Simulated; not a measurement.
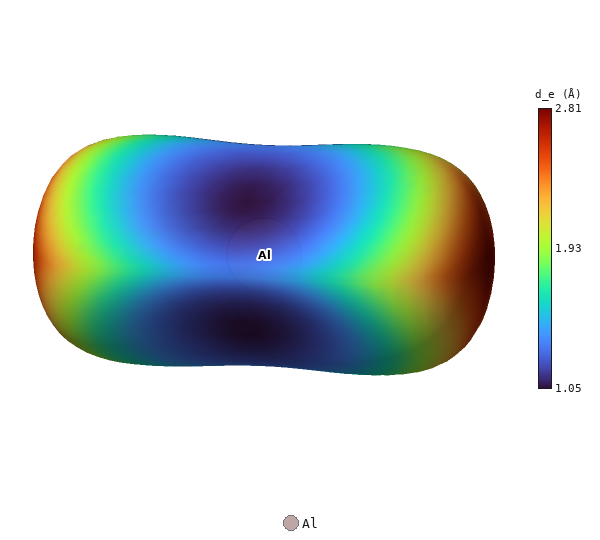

Hirshfeld surface computed for one Al atom in AlN in space group P4/mmm, coloured by d_e.

The surface is where the fragment's share of the procrystal density (the sum of the densities of spherically averaged neutral Hartree-Fock atoms) equals one half. d_i and d_e are the distances from the surface to the nearest nucleus inside and outside.

The cell is taken from the end point of a relaxation with DFT PBE, scalar-relativistic, plane waves, PAW; the starting structure was generated, so it need not be a known form of this composition.

```
Al N
1.0
     2.69234    0.00000    0.00000
     0.00000    2.69234    0.00000
     0.00000    0.00000    4.98082
Al N
1 1
Direct
  0.50000 0.50000 0.00000
  0.00000 0.00000 0.00000
```

> What is the shortest distance from the fragment to an atom outside it?

Al–N, 1.90 Å.

> How is the surface shared among contacts (nearest atom inside ··· nearest atom outside)?

Al···N 100 %. The surface faces 4 neighbours with more than 2 % of its area each: 4 N.

> Give the size and shape of the surface.

It encloses about 12.2 Å³, has an area of about 29 Å² and a globularity of 0.87 (1 for a sphere).

Time and hardware: the PBE cell relaxation behind this (2 atoms in its input) took 3.5 s on one thread of Arm Neoverse V2, with a peak memory of 0.3 GiB. Launch command: `dft run input.yaml --threads 1 --pin off --max-ram 2048MiB --backend cpu --events-out ev --progress --plain --runs-dir out`. The host was shared with other jobs. The program was a development build.
